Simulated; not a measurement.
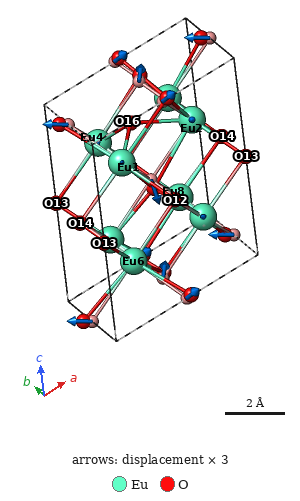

This is a relaxation of a defect cell of composition EuO. The starting structure is drawn faded, the final one solid; blue arrows show the displacements, 3 times their true length.

A ball-and-stick model of the cell of the calculation, reduced to other axes (origin shifted), seen slightly off an axis. Lengths and directions refer to the drawn axes.

Atoms near the defect were shaken at random by about 0.04 Å in each direction, so part of the fall in energy undoes that.

These are results of an electronic-structure code, DFT PBE, scalar-relativistic, plane waves, PAW, not measurements. (plane-wave cutoff 420 eV; k-point mesh 4 × 4 × 4; occupations gaussian; smearing width 0.05 eV; collinear spin; atoms relaxed in a fixed cell; force threshold 0.03 eV/Å; at most 40 steps)

Question: Which element moves most?

Answer: Oxygen: up to 0.32 Å, against 0.10 Å for europium.

Question: Describe the change and its energy.

Answer: The atom that moves furthest is an O atom (0.32 Å along [1 1 −3]). Largest moves by element: O 0.32 Å, Eu 0.10 Å. The cell stays as it was. Some distances before and after: Eu–O 2.632 → 2.352 Å, Eu–O 2.496 → 2.732 Å, Eu–O 2.525 → 2.309 Å, Eu–O 2.555 → 2.351 Å. Bond angles that change, for instance: Eu–O–Eu 180.0° → 168.6°, Eu–O–Eu 178.8° → 168.3°, Eu–O–Eu 179.9° → 169.7°. The energy falls by 2.363 eV per cell of the calculation in 3 accepted moves (4 points after the start). The largest force component goes from 2.3 to 0.02 eV/Å. 1 step only repeated the SCF at the same geometry. The run took 13 min on 8 threads of Arm Neoverse V1 (shared host), peak memory 3.1 GiB.

Limits of the set-up: the periodic images lie only 7.2 Å apart, so the values are limited by the cell's size; 4f states are treated without a Hubbard U.
